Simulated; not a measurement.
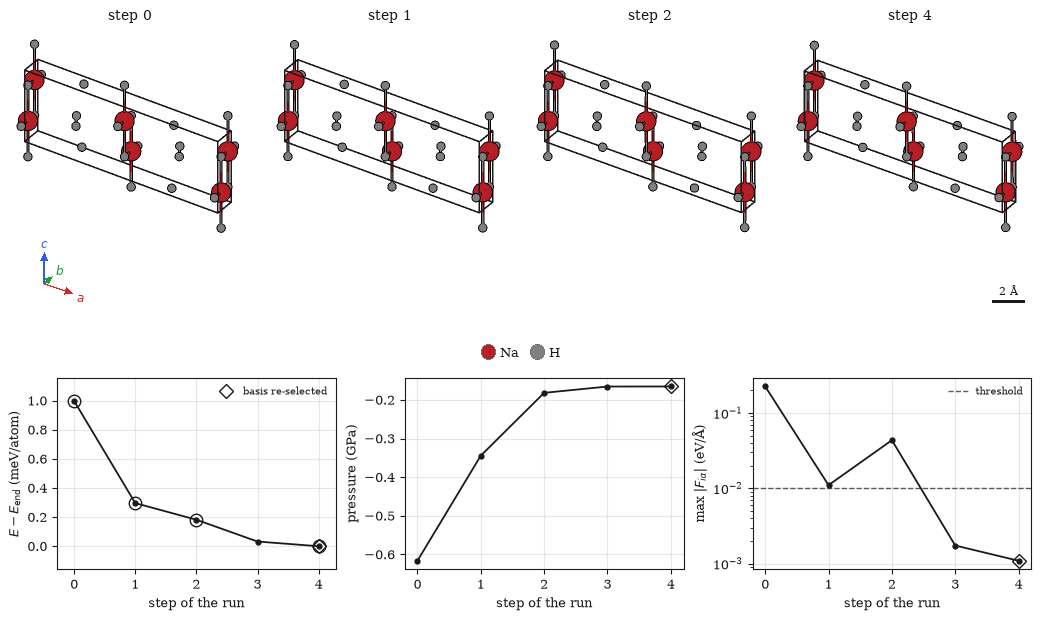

Frames of a relaxation of solid NaH3 (a generated structure, set up in C2/c), marked on the history of the run. A ball-and-stick model of the conventional cell (2 times the calculation's cell), seen slightly off an axis. Lengths and directions refer to the drawn axes.

The calculation used an electronic-structure code, DFT PBE, scalar-relativistic, plane waves, PAW. (plane-wave cutoff 420 eV; k-point mesh 6 × 6 × 6; occupations gaussian; smearing width 0.02 eV; no spin polarisation; cell relaxed at fixed volume; force threshold 0.01 eV/Å; at most 30 steps)

### What happens along the run?

The largest moves relative to the cell, 0.017 Å, are those of H atoms. Na stays in place. The drawn cell changes at constant volume: a 13.345 → 13.613 Å (+2.0 %), b 4.648 → 4.599 Å (−1.1 %), c 4.638 → 4.584 Å (−1.2 %), β 108.8° → 108.3°. Near-neighbour distances that change, for instance: Na–Na 3.283 → 3.246 Å, H–Na 2.319 → 2.292 Å, H–H 0.762 → 0.752 Å. The space group stays C2/c (No. 15). The energy falls by 1.0 meV per atom in 3 accepted moves (4 points after the start). Largest force component: 0.23 eV/Å at the start, 0.0011 eV/Å at the end. Pressure: −0.62 GPa at the start and −0.17 GPa at the end. The SCF was repeated once at an unchanged geometry on a basis and grid sized afresh for the cell, which shifted the energy by less than 0.05 meV per atom at most. The run took 12 s on 4 threads of Arm Neoverse V1, with other jobs on the host, peak memory 0.53 GiB. Energy changes below include the shifts from bases selected anew. From step 0 to 1: energy −0.7 meV per atom. From step 1 to 2: H atoms move most (0.02 Å), energy −0.1 meV per atom. From step 2 to 4: H atoms move most (0.02 Å), energy −0.2 meV per atom.
